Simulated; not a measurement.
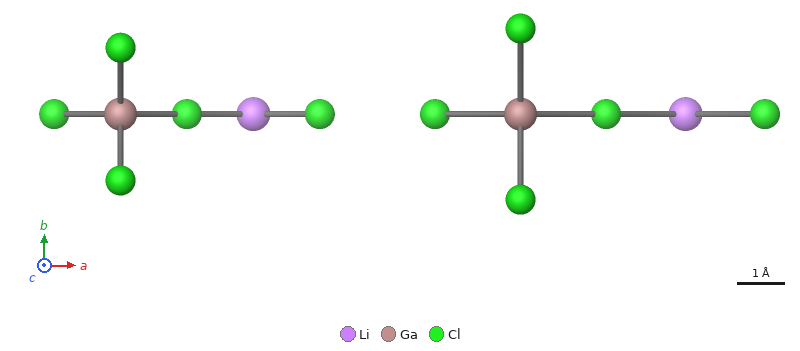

Two geometries of crystalline LiGaCl4 (a generated structure, set up in P4_2/mmc) (coarse preliminary run), drawn at one scale. One is the start of a relaxation, the other its converged end. A ball-and-stick model of the atoms within 4.2 Å of the atom that moves most (axes of the cell of the calculation), seen along the c axis.

Level of theory: DFT PBE, scalar-relativistic, plane waves, PAW. (plane-wave cutoff 420 eV; k-point mesh 4 × 4 × 2; occupations gaussian; smearing width 0.1 eV; no spin polarisation; cell and atoms relaxed; force threshold 0.04 eV/Å; at most 70 steps)

Q: Which geometry has the lower energy?

A: The right one is the relaxed one. The largest moves relative to the cell, 0.32 Å, are those of Cl atoms. Ga and Li stay in place. Cell: a = b 5.720 → 7.105 Å (+24.2 %), c 10.057 → 12.213 Å (+21.4 %). Volume +87.4 %. Among the contacts that change: Cl–Cl 2.515 → 3.686 Å, Cl–Li 1.905 → 2.514 Å, Cl–Ga 1.903 → 2.204 Å. Among the angles between lasting bonds that change: Cl–Ga–Cl 97.4° → 113.4°, Li–Cl–Ga 180.0° → 166.2°, Cl–Li–Cl 82.6° → 94.3°. The space group stays P4_2/mmc (No. 131). Over 8 accepted moves (10 points after the start) the energy falls by 16.930 eV per cell of the calculation. The largest force component goes from 3.9 to 0.021 eV/Å. The pressure goes from 34.17 to −0.08 GPa. The SCF was repeated twice at an unchanged geometry on a basis and grid sized afresh for the cell, which shifted the energy by 0.408 eV per cell of the calculation at most.

The PBE cell relaxation behind this (12 atoms in its input) took 4.2 min of wall time on one thread of Arm Neoverse V1, with a peak memory of 0.85 GiB. Command: `dft run input.yaml --threads 1 --pin off --max-ram 2560MiB --backend cpu --events-out ev --progress --plain --runs-dir out`. The host was shared, and the program was a development build.
